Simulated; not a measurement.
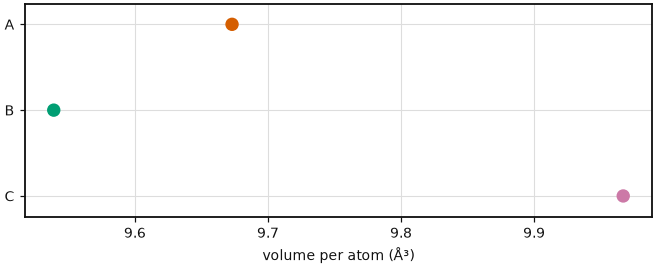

The plot gives the computed volume per atom by functional for TiO₂. The labels are replaced by letters. In alphabetical order the cases are: PBE; PBEsol; r2SCAN.

How it was computed, with an electronic-structure code: relaxed lattice of one prototype by several density functionals, zero stress, symmetry kept, spin-unpolarised plane waves.

- prototype: monoclinic host
- atoms in cell: 12
- periodic directions: 3

Q: Which letter stands for which functional?

A: A: r2SCAN (9.673 Å³); B: PBEsol (9.539 Å³); C: PBE (9.967 Å³).

Timing: 3 timed runs behind this (inputs of 12 atoms) took 92 s to 2.6 min of wall time each, on one NVIDIA H100 GPU, with 2 threads of AMD EPYC 7R13 (Zen 3). The machines were shared, so the times are rough. The program was a development build.
